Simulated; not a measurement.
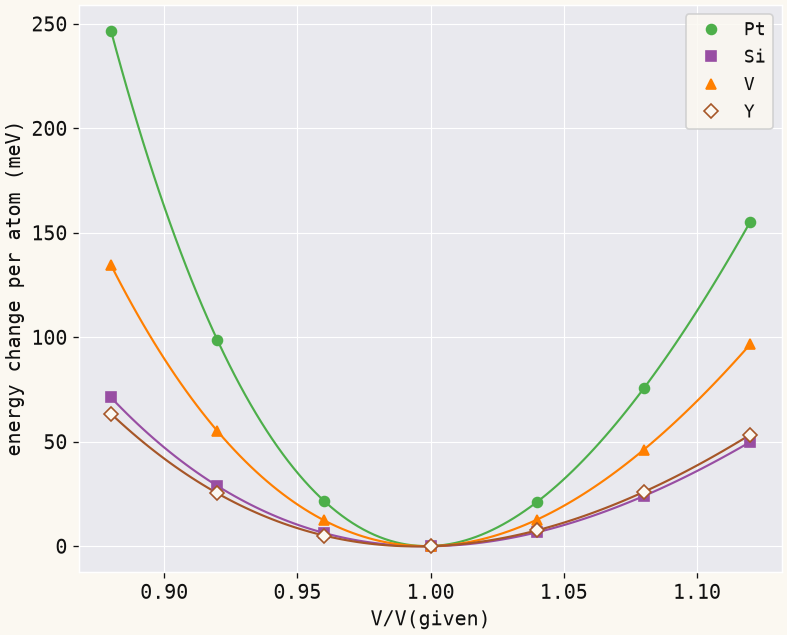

The figure shows the energy change per atom against V/V(given), with one curve for each element, for Pt, Si, V and Y (all in space group P6_3/mmc (No. 194)).

How it was computed, with an electronic-structure code: plane-wave DFT, scalar-relativistic PAW made under PBE with cores redone for the functional, no dispersion; the given relaxed cell is scaled uniformly, energy at zero smearing counts from the unscaled cell, pressure at the given Fermi-Dirac smearing is positive in compression. Level: PBEsol, no spin polarisation.

wave cutoff 420 eV; smearing width 0.1 eV.

Settings that differ: Pt: k mesh 15×15×4; Si: k mesh 15×15×4; V: k mesh 16×16×4; Y: k mesh 12×12×3; V(given) differs: Pt 15.10 Å³/atom, Si 14.04 Å³/atom, V 13.35 Å³/atom, Y 30.97 Å³/atom.

Tabulate the plotted points.

Pt:
```
V/V(given)  energy change per atom (meV)
      0.88                           247
      0.92                            99
      0.96                            22
      1.00                             0
      1.04                            21
      1.08                            76
      1.12                           155
```

Si:
```
V/V(given)  energy change per atom (meV)
      0.88                         71.24
      0.92                         28.73
      0.96                          6.37
      1.00                          0.00
      1.04                          6.63
      1.08                         23.95
      1.12                         49.92
```

V:
```
V/V(given)  energy change per atom (meV)
      0.88                           135
      0.92                            55
      0.96                            12
      1.00                             0
      1.04                            13
      1.08                            46
      1.12                            97
```

Y:
```
V/V(given)  energy change per atom (meV)
      0.88                         63.41
      0.92                         25.28
      0.96                          5.10
      1.00                          0.00
      1.04                          7.60
      1.08                         25.95
      1.12                         53.39
```

Time and hardware: 28 timed runs behind this (PBEsol equation of state; inputs of 4 atoms) took 3 to 7.7 s of wall time each (median 4.5 s), on 2 threads of Arm Neoverse N1 (where recorded). Some hosts were shared with other jobs. The program was a development build.
